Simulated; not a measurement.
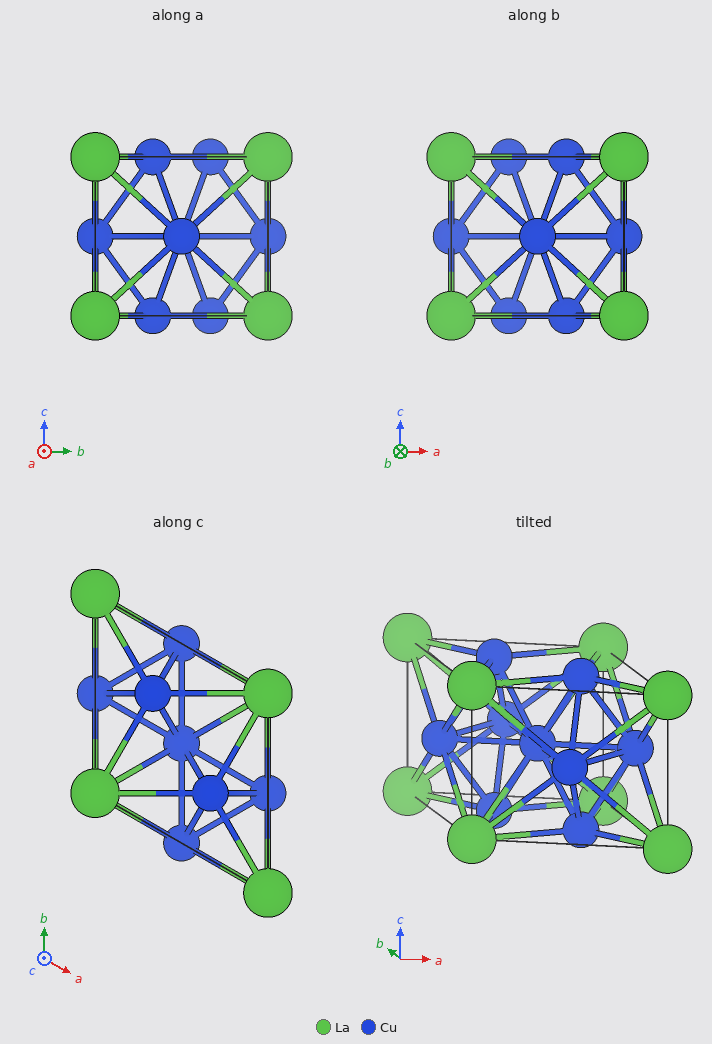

The image is a ball-and-stick drawing of a crystal, viewed along the a axis, along the b axis, along the c axis and slightly off an axis. One conventional unit cell is framed, with atoms on its boundary repeated.

Lattice parameters: a = 5.1865 Å, b = 5.1865 Å, c = 4.1286 Å, α = 90.000°, β = 90.000°, γ = 120.000°.

### Set out the cell and atoms as a CIF with its space group and independent sites.

```cif
data_structure
_symmetry_space_group_name_H-M 'P 6/m m m'
_symmetry_Int_Tables_number 191
_cell_length_a 5.1865
_cell_length_b 5.1865
_cell_length_c 4.1286
_cell_angle_alpha 90.000
_cell_angle_beta 90.000
_cell_angle_gamma 120.000
_cell_volume 96.18
loop_
_atom_site_label
_atom_site_type_symbol
_atom_site_symmetry_multiplicity
_atom_site_Wyckoff_symbol
_atom_site_fract_x
_atom_site_fract_y
_atom_site_fract_z
_atom_site_occupancy
La1 La 1 a 0.0000 0.0000 0.0000 1
Cu1 Cu 2 c 0.3333 0.6667 0.0000 1
Cu2 Cu 3 g 0.5000 0.0000 0.5000 1
```

The structure was taken from a structure type filled with these elements by a generator (whether the compound takes this form wasn't checked). The final geometry of a relaxation with DFT PBE, scalar-relativistic, plane waves, PAW is shown.

Time and hardware: the PBE cell relaxation behind this (6 atoms in its input) needed 17 s of wall time on 8 threads of Arm Neoverse V1, with a peak memory of 0.79 GiB. Command: `dft run input.yaml --threads 8 --pin off --max-ram 14336MiB --backend cpu --events-out ev --progress --plain --runs-dir out`. The host was shared with other jobs. The program was a development build.
